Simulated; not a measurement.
**CoN: single-point calculation**

The run: single-point calculation of CoN (F-43m, 2 atoms in the cell). Method and program: DFT, PBE, plane waves, PAW, no spin polarisation.

The structure is a generated one, with these elements put on the sites of a known structure type; it need not be a known phase. Figures and captions count atoms from 1; the log counts them from 0 in places.

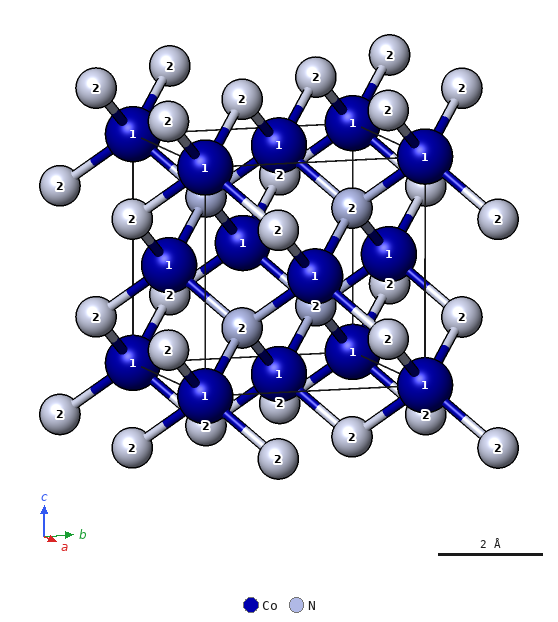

Figure 1. The structure (ball-and-stick view of the cell 4 times as large as that of the calculation, set on its symmetry axes, seen slightly off an axis; neighbours outside the cell are drawn fainter; atoms are numbered from 1 in the order of the input). Near neighbours in the crystal (not all of them lie inside the picture): Co has 4 N at 1.94 Å; N has 4 Co at 1.94 Å.

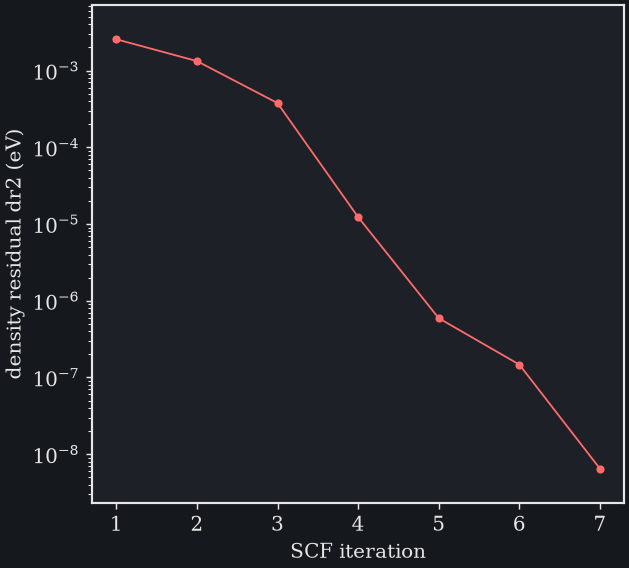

Figure 2. Convergence of the self-consistent field: density residual dr2 against the SCF iteration. The residual falls at every step.

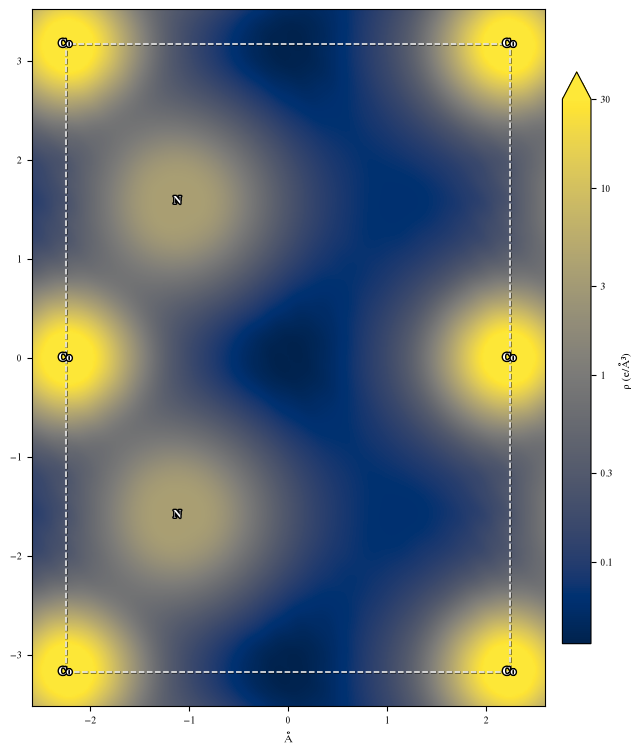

Figure 3. Valence pseudo-density on the (011) plane of the conventional cell. The plane passes through Co and N nuclei. Co–N (1.94 Å): the density is about 0.78 e/Å³ at the midpoint. Away from the nuclei the density in this plane falls to 0.04 e/Å³ at its lowest. In a PAW calculation such maps are meaningful between the atoms, not at the nuclei.

These pictures come from the run below.

## The input
```yaml
crystal:
  lattice:
    - [0.0, 2.243183, 2.243183]
    - [2.243183, 0.0, 2.243183]
    - [2.243183, 2.243183, 0.0]
  atoms:
    - { symbol: Co, position: [0.0, 0.0, 0.0] }
    - { symbol: "N", position: [0.25, 0.25, 0.25] }
  symmetry: { tolerance: 0.0003 }
kpoints:
  mp_grid: { grid: [7, 7, 7], shift: [0, 0, 0] }
magnetization:
  spin_polarized: false
scf:
  occupations: { method: fermi_dirac }
hamiltonian:
  pseudopotentials: { kind: paw }
  xc: pbe
basis:
  ecutwfc: 420
output:
  forces: true
  stress: true
  eigenvalues: true
  write_density: true
  write_potential: true
  elf: true
  volumetric_format: npy
accuracy: medium
```

Launch command:
```bash
dft run input.yaml --threads 1 --pin off --max-ram 2560MiB --backend cpu --events-out ev --progress --plain --runs-dir out
```

## The program's output
```
Engine: dft, x86_64-unknown-linux-gnu
Pseudopotentials: kind: paw
Pseudopotential: Co, paw, valence charge 17, recommended cutoff 420 eV (normal), Co.paw
Pseudopotential: N, paw, valence charge 5, recommended cutoff 420 eV (normal), N.paw
Functional definition: PBE
  parameter kappa = 0.804
  parameter beta = 0.06672455060314922
  exchange = pbe_x(kappa = kappa, mu = beta*pi^2/3)
  correlation = pbe_c(beta = beta)
Crystal: 2 atoms, lattice volume = 22.575 Å³
Basis set: ecut = 420 eV, 459 PW (Γ), exchange–correlation on 48×48×48 points (8 copies of the dense FFT grid, shifted against one another)
Bands: 15, of which v1, the nominal top of the filled ones, is band 11 counted from 1 (10 counted from 0)
Symmetry: 24 space group operations
Space group: F-43m (ITA 216), of the structure as read, at distance tolerance 8.5e-4 Å
k-points: 20 of 343 (time reversal used)
Non-local potential: Co, projectors of the file, l = 0: 3, l = 1: 2, l = 2: 3, l = 3: 1
Non-local potential: N, projectors of the file, l = 0: 2, l = 1: 2, l = 2: 1
PAW form: soft (Blöchl's): semilocal exchange-correlation on the pseudo side does not see the compensation charge
PAW one-centre angular grid: Co, 590 points (default); XC on 64 Gauss nodes
PAW one-centre angular grid: N, 110 points (default); XC on 64 Gauss nodes
Initial density: superposition of atomic densities (neutral atoms: chi_scale 0, normalization atom), corrected by the library's trained network
Initial wavefunctions: pseudopotential atomic-orbital guess
Functional: x = pbe(κ = 0.804, μ = 0.2195149727645171), c = pbe(β = 0.06672455060314922)
SCF iter   1: F=—  HF=-5509.613665 eV  |F-HF|=—  |Δ(HF+E_count)|=         —  Δρ=5.78e-3  dr2=2.56e-3  ethr=1.77e-3  ⟨swp⟩=5.1  Hψ=1366  notcnv=0
preconditioner: auto → LDOS  [metal: Δε(μ)=0.108 eV  Ē_g=9.685 eV  σ=0.100 eV  W_gap=0.25  n_scr=8 (ndim 8)  ℏωp=29.2 eV  f_vac=0.015  D(μ)=1.78/eV (n_scr^D=14)  β→1.0]
SCF iter   2: F=—  HF=-5509.614360 eV  |F-HF|=—  |Δ(HF+E_count)|=   6.95e-4  Δρ=3.27e-3  dr2=1.33e-3  ethr=1.17e-5  ⟨swp⟩=2.0  Hψ=617  notcnv=0
SCF iter   3: F=—  HF=-5509.614289 eV  |F-HF|=—  |Δ(HF+E_count)|=   7.05e-5  Δρ=1.83e-3  dr2=3.77e-4  ethr=6.05e-6  ⟨swp⟩=2.9  Hψ=531  notcnv=0
SCF iter   4: F=—  HF=-5509.614206 eV  |F-HF|=—  |Δ(HF+E_count)|=   8.37e-5  Δρ=3.25e-4  dr2=1.23e-5  ethr=1.71e-6  ⟨swp⟩=2.5  Hψ=416  notcnv=0
SCF iter   5: F=—  HF=-5509.614188 eV  |F-HF|=—  |Δ(HF+E_count)|=   1.78e-5  Δρ=7.07e-5  dr2=5.92e-7  ethr=5.57e-8  ⟨swp⟩=2.1  Hψ=518  notcnv=0
SCF iter   6: F=—  HF=-5509.614188 eV  |F-HF|=—  |Δ(HF+E_count)|=   7.92e-8  Δρ=3.26e-5  dr2=1.47e-7  ethr=4.55e-10  ⟨swp⟩=8.4  Hψ=1974  notcnv=0
SCF iter   7: F=-5509.614188 eV  HF=-5509.614188 eV  |F-HF|=5.52e-9  |Δ(HF+E_count)|=   9.68e-9  Δρ=6.72e-6  dr2=6.47e-9  ethr=4.55e-10  ⟨swp⟩=7.1  Hψ=1620  notcnv=0
SCF 1 converged in 7 iterations: F = -5509.614188 eV  dr2 = 6.47e-9
  greatest PAW one-centre occupation: 1.000 electrons in one spin orbital (limit 2), on the Co atom at site 0 (counted from 0), in its partial waves of l = 0
SCF converged after 7 iterations
Free energy (F): -5509.614188 eV
Harris-Foulkes:  -5509.614188 eV  (|F-HF|=5.52e-9)
Internal energy: -5509.554898 eV  (E = F + TS)
E sigma→0 (E₀):  -5509.584543 eV
Entropy (-TS):   -0.059290 eV (-29.645 meV/atom)
Fermi energy:    11.086105 eV
--- Per-component energies (eV) ---
  E_band       = -364.019967
  E_kinetic    = 574.017469
  E_local      = -3740.072595  (includes V_loc(G=0)·N_el)
  E_nonlocal   = 499.860678
  E_hartree    = 1541.338462
  E_xc         = -215.696520
  E_vxc        = -277.008717  (∫ρ·V_xc dr)
  E_paw        = -1639.840629  (= ΣΔE_a)
  E_vpaw       = -503.488198  (= ΣTr[D̂ρ^β])
  E_aug_tail   = 0.000244  (compensation charges beyond the density's cutoff)
  E_ewald      = -2529.162009
  E_smearing   = -0.059290  (= −TS)
  E_closure    = 0.000000  (closes the sum)
  Σ components = -5509.614188   (vs F -5509.614188, Δ=0.00e0)
--- Forces (eV/Å), atoms counted from 1 ---
  atom   1  Co    -0.00000000     0.00000000     0.00000000
  atom   2  N      0.00000000     0.00000000     0.00000000
  max |Σ_I F_I| component: 5.55e-17 eV/Å
--- Stress (GPa, compression-positive) ---
      -28.043828       0.000000       0.000000
        0.000000     -28.043828      -0.000000
        0.000000      -0.000000     -28.043828
  P = ⅓ Tr σ = -28.0438 GPa (-280.438 kbar)
--- Band table (eV; the first three rows and the last of 20) ---
  k-point 0: bands = ["-84.2945", "-47.5637", "-47.5637", "-47.5637", "-4.7999", "6.3158", "6.3158", "6.3158", "9.5965", "9.5965", "13.6995", "13.6995", "13.6995", "14.1515", "25.3581"]
  k-point 1: bands = ["-84.2942", "-47.5681", "-47.5644", "-47.5644", "-4.5888", "6.0153", "6.4011", "6.4011", "9.5666", "9.5666", "12.8243", "13.5130", "13.5130", "15.1740", "23.9175"]
  k-point 2: bands = ["-84.2934", "-47.5781", "-47.5660", "-47.5660", "-4.0781", "5.4798", "6.5716", "6.5716", "9.5887", "9.5887", "11.3924", "13.0415", "13.0415", "16.8940", "21.8452"]
  k-point 19: bands = ["-84.2922", "-47.5818", "-47.5782", "-47.5719", "-3.2051", "5.6732", "6.5092", "7.3046", "8.9956", "9.6349", "10.2673", "10.7179", "11.6886", "19.3551", "22.1742"]
```

## File v_z.tsv
```
# z_ang	v_es[eV]	v_tot[eV]
# format = dft-planar-average/11
# xc	pbe
# density_cutoff_ev	1680
# datasets	Co=:simpson_from_first_knot:soft	N=:simpson_from_first_knot:soft
# lattice	0.000000000	2.243183000	2.243183000
# lattice	2.243183000	0.000000000	2.243183000
# lattice	2.243183000	2.243183000	0.000000000
# sites	2
# site	27	0.000000000	0.000000000	0.000000000
# site	7	1.121591500	1.121591500	1.121591500
0.000000	-2.119010e0	-1.620449e1
0.132181	-2.998504e0	-1.745774e1
0.264362	-3.580020e0	-1.815359e1
0.396542	-3.705569e0	-1.815225e1
0.528723	-3.225905e0	-1.733496e1
0.660904	-2.057990e0	-1.567990e1
0.793085	-2.591275e-1	-1.328697e1
0.925266	1.973225e0	-1.038318e1
1.057447	4.388933e0	-7.277663e0
1.189627	6.775047e0	-4.204324e0
1.321808	8.992166e0	-1.306637e0
1.453989	1.090514e1	1.242183e0
1.586170	1.230215e1	3.220648e0
1.718351	1.299923e1	4.387275e0
1.850532	1.306464e1	4.697792e0
1.982712	1.268764e1	4.397269e0
2.114893	1.180354e1	3.505000e0
2.247074	1.032409e1	1.772999e0
2.379255	8.349639e0	-8.125990e-1
2.511436	6.113212e0	-3.873341e0
2.643617	3.883945e0	-7.010843e0
2.775797	1.864546e0	-9.972934e0
2.907978	2.034748e-1	-1.251719e1
3.040159	-1.068184e0	-1.455013e1
```

## Summary

- outcome: converged
- space group (tolerance 0.01 Å): F-43m (216)
- electrons treated: 22
- free energy: −5509.6142 eV
- Fermi energy: 11.086 eV
- pressure: −28.04 GPa
- largest force (length of the vector): under 0.001 eV/Å
- hardware: 1 thread of an x86-64 CPU, shared host
- wall time: 1.6 s
- peak memory: 0.33 GiB

## Notes

Settings chosen away from the usual ones: accuracy set to medium. The run has no spin polarisation, so a magnetic state may lie lower. The cell is under a tension of 28 GPa at this level, so it is not at its equilibrium volume.
